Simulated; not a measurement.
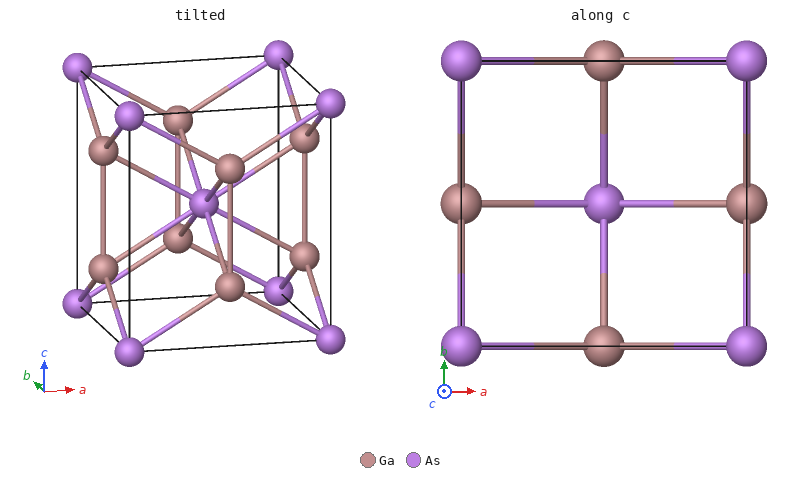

The crystal in a ball-and-stick representation, seen slightly off an axis and along the c axis. The conventional unit cell is drawn as a box. Cell: a = 4.88 Å, b = 4.88 Å, c = 5.72 Å, α = 90.00°, β = 90.00°, γ = 90.00°.

The structure was taken from a random cell made by a generator, so it need not be a real form of the compound. Earlier steps of the study may have refined or changed the cell and positions. The program was used for an electronic-structure calculation on it.

Characterise what is shown.

Answer. Formula: Ga2As. It is body-centred tetragonal, space group I4/mmm (No. 139). The cell has 6 atoms, namely 4 Ga, 2 As. Ga is coordinated by four As and two Ga (about 2.8 Å to As, 2.9 Å to Ga). Each As atom has eight Ga in a distorted cubic arrangement at about 2.8 Å around it. The bonds build a three-dimensional framework.

Calculation details: DFT PBE, scalar-relativistic, plane waves, PAW; a cutoff energy of 420 eV, k-points about 0.13 Å⁻¹ apart, Gaussian smearing of 0.1 eV, no spin polarisation.

What is the band gap, if any?

Answer. No gap: in this calculation bands cross the Fermi level.

What does a Bader analysis give?

Answer. Ga +0.30 e; As -0.60 e.

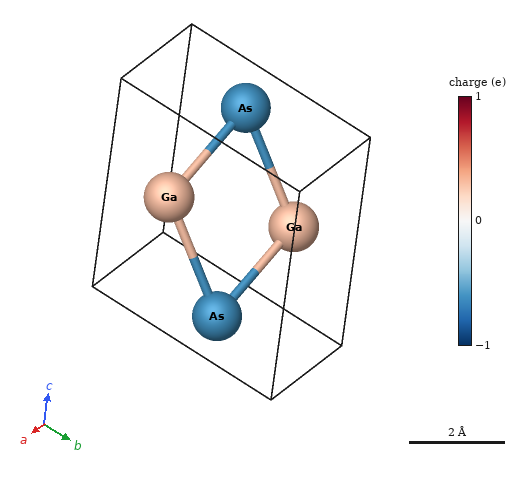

The atoms coloured by those charges. The run's cell of 3 atoms is drawn, so axes and origin can differ from the first picture.

Can this geometry be taken as optimised?

Answer. Yes. All forces vanish to within 0.01 eV/Å. The pressure is 0.0 GPa, close to zero.

Timing: the PBE single point behind this (3 atoms in its input) needed 29 s of wall time on one thread of AMD EPYC 9R45 (Zen 5), with a peak memory of 0.8 GiB. Launch command: `dft run input.yaml --threads 1 --pin off --max-ram 2560MiB --backend cpu --events-out ev --progress --plain --runs-dir out`. The host was shared, and the program was a development build.
